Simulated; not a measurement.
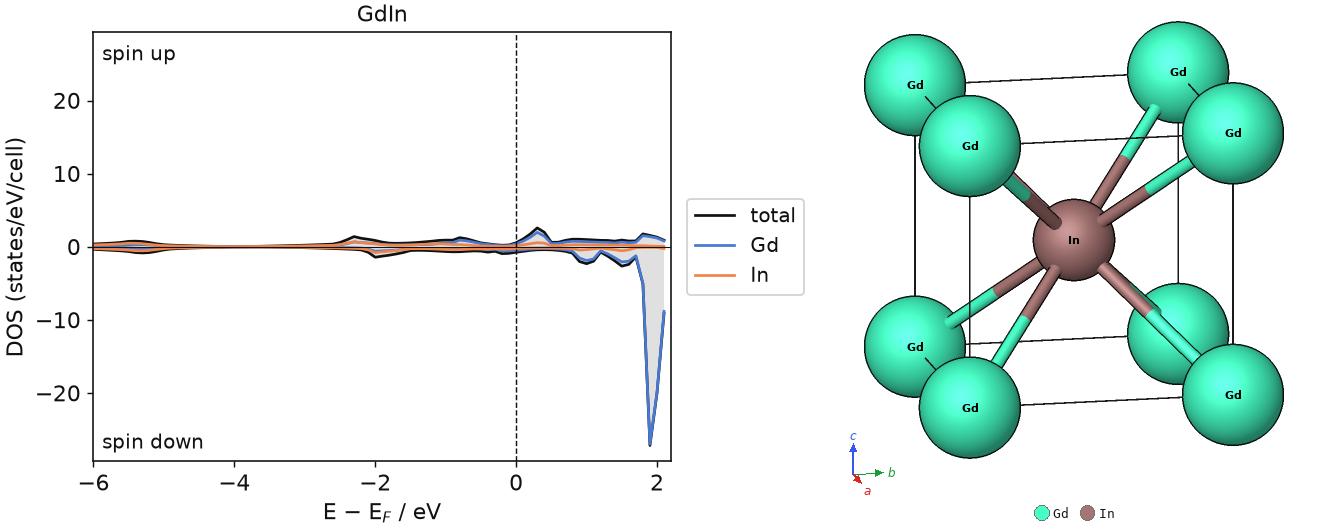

Density of states, beside the structure. Energies are counted from the Fermi level. The partial curves are projected on Löwdin-orthogonalised atomic shells. Spin-down states are drawn negative.

Input of the run:

```
crystal:
  lattice:
    - [3.829998023, 0.0, 0.0]
    - [0.0, 3.829998023, 0.0]
    - [0.0, 0.0, 3.829998023]
  atoms:
    - { symbol: Gd, position: [0.0, 0.0, 0.0], spin: 7.0 }
    - { symbol: In, position: [0.5, 0.5, 0.5] }
basis:
  ecutwfc: 420
  ecutrho_ratio: 4
kpoints:
  mp_grid: { grid: [6, 6, 6] }
hamiltonian:
  xc: pbe
  hubbard:
    sites: [{ species: Gd, l: f, u_eff: linear-response }]
    lr: { qmesh: [2, 2, 2] }
    projectors: ortho-atomic
scf:
  occupations: { method: gaussian, width: 0.05 }
output:
  forces: true
  stress: true
  eigenvalues: true
  populations: true
  hubbard: { sites: [{ species: Gd, l: f }] }
  dos: { projected: true, de: 0.02 }
  write_density: true
  write_potential: true
  elf: true
  volumetric_format: npy
magnetization:
  spin_polarized: true
```

Launched with:
```bash
dft run input.yaml --threads 4 --pin off --max-ram 6144MiB --backend cpu --events-out ev --progress --plain --runs-dir out
```

What is the density of states at the Fermi level?

It is a metal. The density of states at the Fermi level isn't well fixed here: it changes fast, and within 0.3 eV it runs from 0.9 to 3 per eV and cell.

What do the unequal spin channels mean for the moment?

The two spin channels differ: the cell has a net moment of 7.4 μB, with spin up in the majority.

Spin-orbit coupling is left out, which matters for Gd.

Timing: the run behind this (2 atoms in its input) took 22 s of wall time on 4 threads of Arm Neoverse V1, with a peak memory of 0.56 GiB. The host was shared, so the time is rough. The program was a development build.
